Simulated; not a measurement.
## Electronic structure of CdHg3Te4 in real space

Input file:

```
crystal:
  lattice:
    - [4.7232679732, 0.0, 0.0]
    - [0.0, 4.7232679732, 0.0]
    - [0.0, 0.0, 13.1702237807]
  atoms:
    - { symbol: Cd, position: [0.0, 0.0, 0.0] }
    - { symbol: Hg, position: [0.5, 0.5, 0.2494900833] }
    - { symbol: Hg, position: [0.0, 0.0, 0.5] }
    - { symbol: Hg, position: [0.5, 0.5, 0.7505099167] }
    - { symbol: Te, position: [0.5, 0.0, 0.3746872072] }
    - { symbol: Te, position: [0.0, 0.5, 0.6253127928] }
    - { symbol: Te, position: [0.5, 0.0, 0.8762260807] }
    - { symbol: Te, position: [0.0, 0.5, 0.1237739193] }
basis:
  ecutwfc: 420
kpoints:
  mp_grid: { grid: [8, 8, 4] }
hamiltonian:
  xc: pbe
scf:
  occupations: { method: gaussian, width: 0.1 }
output:
  forces: true
  stress: true
  eigenvalues: true
  write_density: true
  write_potential: true
  elf: true
  volumetric_format: npy
relax:
  adjacent_minimum: "off"
  f_tol: 0.01
  max_steps: 80
  cell: { stress_tol: 0.05 }
```

Launched as:

```sh
dft run input.yaml --threads 1 --pin off --max-ram 2560MiB --backend cpu --events-out ev --progress --plain --runs-dir out
```

Below, planes, directions and counts refer to the conventional cell (a = 4.70 Å, b = 4.70 Å, c = 13.27 Å, α = 90.00°, β = 90.00°, γ = 90.00°).

The fields are those of the relaxed geometry.

Space group P-4m2; a structure generated by program, which may or may not match a known phase.

Level of theory: DFT PBE, scalar-relativistic, plane waves, PAW.

Core electrons are frozen (PAW), and the valence fields are smoothed inside the atomic spheres.

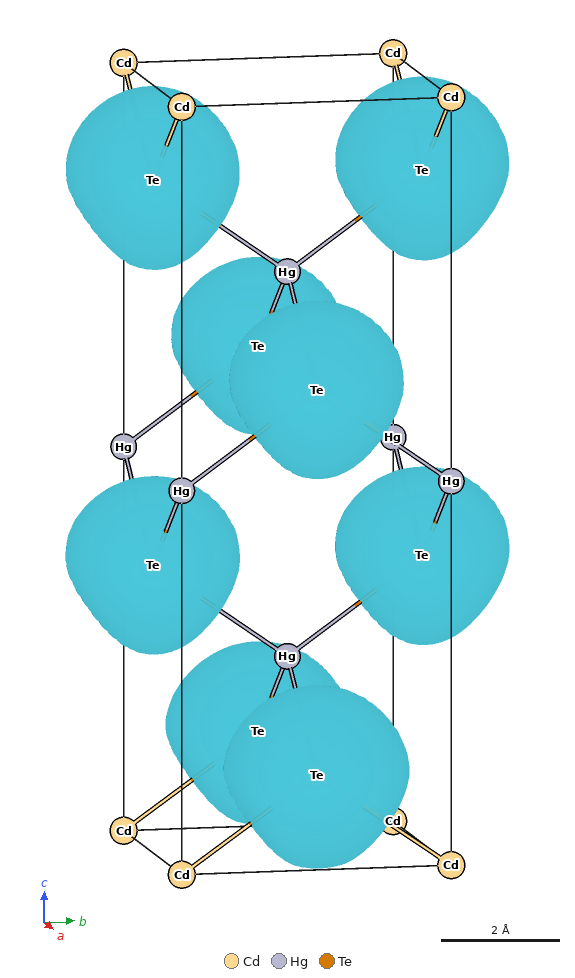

Figure 1. Isosurface of the ELF at 0.55 (cyan), seen slightly off an axis. Core shells and regions of very low density are left out. Sticks mark near contacts.

**Describe the localisation domains.**

The ELF exceeds this value in four regions wrapped around Te (the valence shell of each), counted in one cell of 8 atoms. Any copies at cell faces, edges or corners count once. Profiles from the grid: Cd–Te (2.87 Å): the ELF is about 0.50 at the midpoint and 0.15 at its lowest between the atoms. Hg–Te (2.88 Å): the ELF is about 0.40 at the midpoint and 0.25 at its lowest between the atoms.

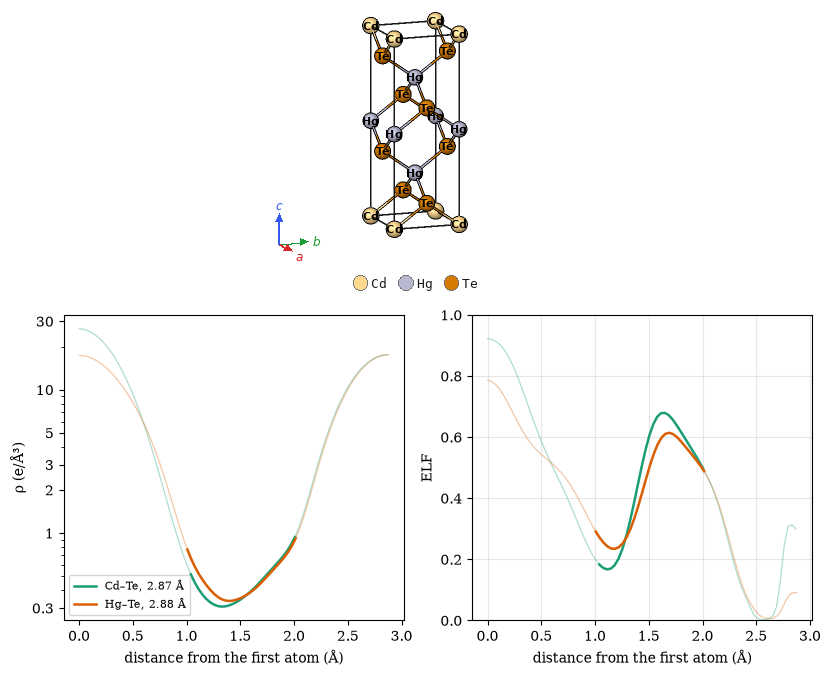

Figure 2. Valence charge density (pseudo) and electron localisation function along straight lines between neighbouring atoms. Thin, pale parts lie inside the atomic spheres. The structure is drawn too.

**Compare the contacts.**

Cd–Te (2.87 Å): ρ is about 0.32 e/Å³ halfway; the ELF is about 0.50 at the midpoint and 0.15 at its lowest between the atoms.
Hg–Te (2.88 Å): ρ at the midpoint is about 0.34 e/Å³; the ELF is about 0.40 at the midpoint and 0.25 at its lowest between the atoms.

**Does the calculation give a band gap?**

It has no gap at the Fermi level in this calculation.

The PBE cell relaxation behind this (8 atoms in its input) took 3.6 min on one thread of Intel Xeon 6975P-C (Granite Rapids), with a peak memory of 1.1 GiB. The host was shared with other jobs. The program was a development build.
